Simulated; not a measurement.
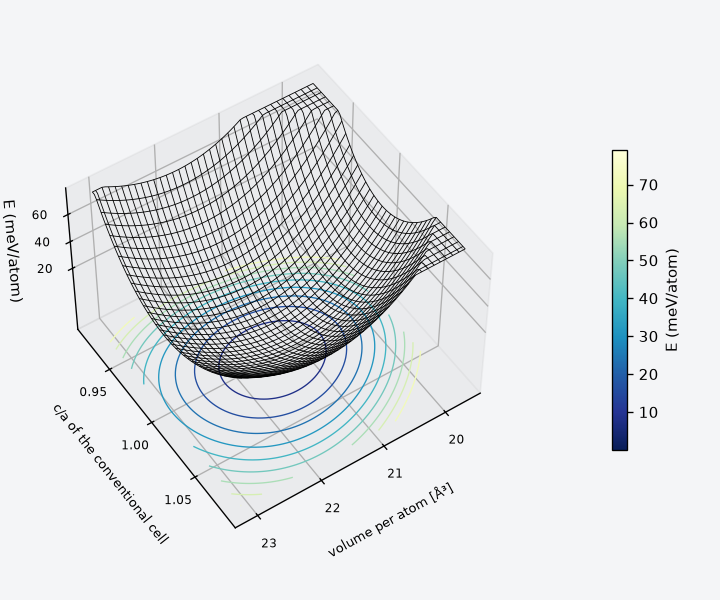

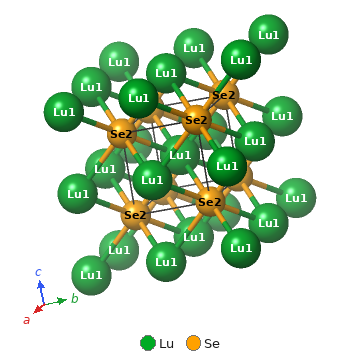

Energy landscape of LuSe (Fm-3m, No. 225; 2 atoms in the cell). The energy is mapped over volume and the cell's shape. First axis: volume per atom. Second axis: c/a of the conventional cell. Nothing is relaxed (symmetry fixes all fractional coordinates). The grid has 9 × 9 points. Points are written as (first, second). Energies are in meV/atom, from the lowest grid point. Method: DFT PBEsol, scalar-relativistic, plane waves, PAW. Settings: cutoff 420 eV, k-mesh 16×16×16, gaussian smearing 0.15 eV, no spin polarisation.

The picture shows a relief with its contours projected below, the highest walls cut off. Between grid points the surface is interpolated. The second picture is the structure at the lowest point

Summarise what can be read from the map.

Answer. The lowest grid point is at (21.39 Å³, 1.000). No other kind of well shows on this grid. The highest grid point, (19.68 Å³, 0.923), lies 136 meV/atom above the lowest. Round the minimum the two coordinates are nearly uncoupled.

Grid values (meV/atom):

| c/a of the conventional cell ↓, volume per atom → | 19.68 | 20.10 | 20.53 | 20.96 | 21.39 | 21.82 | 22.24 | 22.67 | 23.10 |
| --- | --- | --- | --- | --- | --- | --- | --- | --- | --- |
| 1.083 | 122 | 95 | 76 | 63 | 55 | 53 | 56 | 62 | 72 |
| 1.062 | 90 | 66 | 49 | 38 | 32 | 32 | 36 | 45 | 56 |
| 1.041 | 66 | 43 | 28 | 19 | 15 | 16 | 22 | 31 | 45 |
| 1.020 | 51 | 30 | 15 | 7 | 4 | 6 | 12 | 23 | 37 |
| 1.000 | 46 | 25 | 11 | 3 | 0 | 2 | 9 | 20 | 34 |
| 0.980 | 51 | 30 | 15 | 7 | 4 | 6 | 13 | 23 | 37 |
| 0.961 | 67 | 45 | 29 | 20 | 16 | 17 | 23 | 33 | 46 |
| 0.942 | 95 | 71 | 53 | 42 | 37 | 37 | 41 | 49 | 61 |
| 0.923 | 136 | 109 | 89 | 75 | 68 | 65 | 67 | 73 | 83 |

Time for the 81 points that were run: 8.3 min on 2 threads of Intel(R) Xeon(R) 6975P-C (Granite Rapids), with other jobs on the host.
